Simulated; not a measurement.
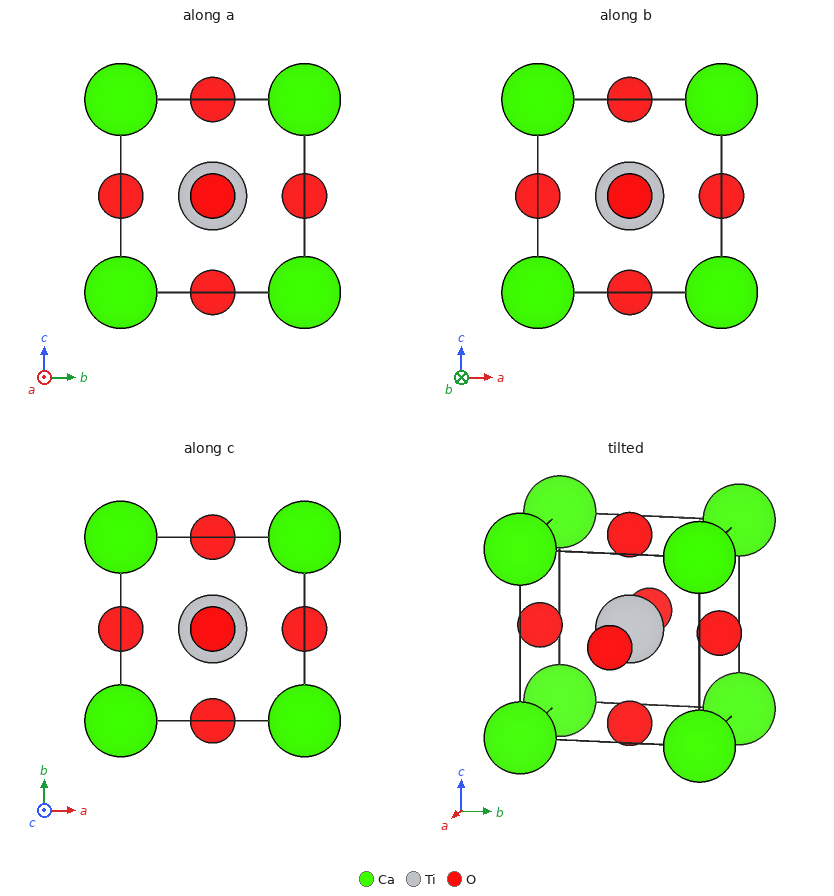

Structure drawing (spheres-only), viewed along the a axis, along the b axis, along the c axis and slightly off an axis. Thin lines show the conventional unit cell, with boundary atoms drawn in all their periodic places.

Lattice parameters: a = 3.736 Å, b = 3.736 Å, c = 3.925 Å, α = 90.00°, β = 90.00°, γ = 90.00°. Put a along x and b in the xy plane.

Q: Give the structure in the form of a POSCAR file.

A:
```
Ca Ti O
1.0
     3.736    0.000    0.000
     0.000    3.736    0.000
     0.000    0.000    3.925
Ca Ti O
1 1 3
Direct
  0.0000 0.0000 0.0000
  0.5000 0.5000 0.5000
  0.5000 0.5000 0.0000
  0.5000 0.0000 0.5000
  0.0000 0.5000 0.5000
```

The structure was taken from a structure type filled with these elements by a generator (whether the compound takes this form wasn't checked). The cell was then strained or its atoms displaced on purpose. It was run through an electronic-structure code as a DFT input.

At this level of theory the run's own cell isn't at rest (compressed, at 10 GPa), so its distances can differ from those at equilibrium, the more so the softer the solid.

The r2SCAN single point behind this (5 atoms in its input) took 3.9 s of wall time on 2 threads of AMD EPYC 7R13 (Zen 3), with a peak memory of 0.51 GiB. Launch command: `dft run input.yaml --threads 2 --pin off --max-ram 29491MiB --backend cpu --events-out ev --progress --plain --runs-dir out`. The host was shared with other jobs. The program was a development build.
